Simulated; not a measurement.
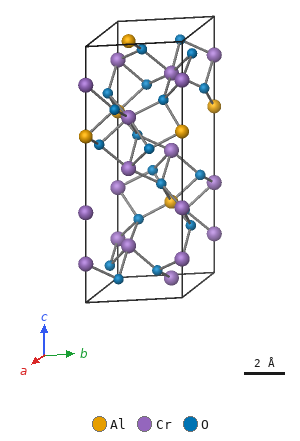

Normal modes of crystalline AlCr$_{3}$O$_{6}$ (a generated structure), space group R3 (No. 146), at the zone centre. A ball-and-stick model of the conventional cell (3 times the calculation's cell), seen slightly off an axis. Lengths and directions refer to the drawn axes.

Method: DFT PBE, scalar-relativistic, plane waves, PAW. (plane-wave cutoff 420 eV; k-point mesh 6 × 6 × 6; occupations gaussian; smearing width 0.02 eV; collinear spin)

Frequencies are those without the non-analytic (LO–TO) term.

**Which optical modes does it have, at what frequencies, and is it stable there?**

The calculation's cell holds 10 atoms, so there are 27 optical modes, in 18 levels. The optical modes span 9A + 9E. No level is unstable.

| level | symmetry | frequency (cm⁻¹) | activity |
| --- | --- | --- | --- |
| 1 | A | 242 | infrared- and Raman-active |
| 2 | E | 291 | infrared- and Raman-active |
| 3 | A | 331 | infrared- and Raman-active |
| 4 | E | 334 | infrared- and Raman-active |
| 5 | E | 345 | infrared- and Raman-active |
| 6 | A | 377 | infrared- and Raman-active |
| 7 | E | 396 | infrared- and Raman-active |
| 8 | E | 430 | infrared- and Raman-active |
| 9 | A | 435 | infrared- and Raman-active |
| 10 | A | 458 | infrared- and Raman-active |
| 11 | A | 468 | infrared- and Raman-active |
| 12 | E | 481 | infrared- and Raman-active |
| 13 | E | 497 | infrared- and Raman-active |
| 14 | A | 539 | infrared- and Raman-active |
| 15 | E | 559 | infrared- and Raman-active |
| 16 | A | 592 | infrared- and Raman-active |
| 17 | E | 595 | infrared- and Raman-active |
| 18 | A | 643 | infrared- and Raman-active |

The modes drawn as arrows (one member of each degenerate set), 6 of the levels:

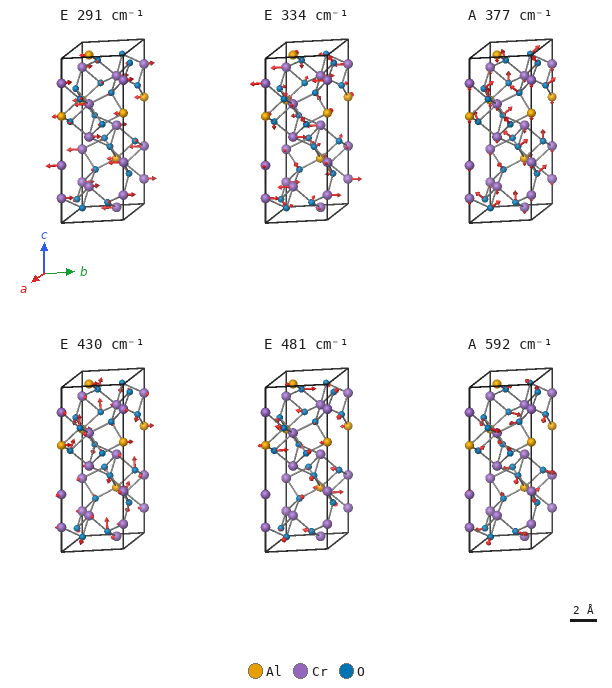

Timing: the PBE phonon run behind this took 72 min of wall time on 4 threads of Intel Xeon at 2.7 GHz, with a peak memory of 3.8 GiB. Command: `dft run input.yaml --threads 4 --pin off --max-ram 8192MiB --backend cpu --events-out ev --progress --plain --runs-dir out`. The host was shared, and the program was a development build.
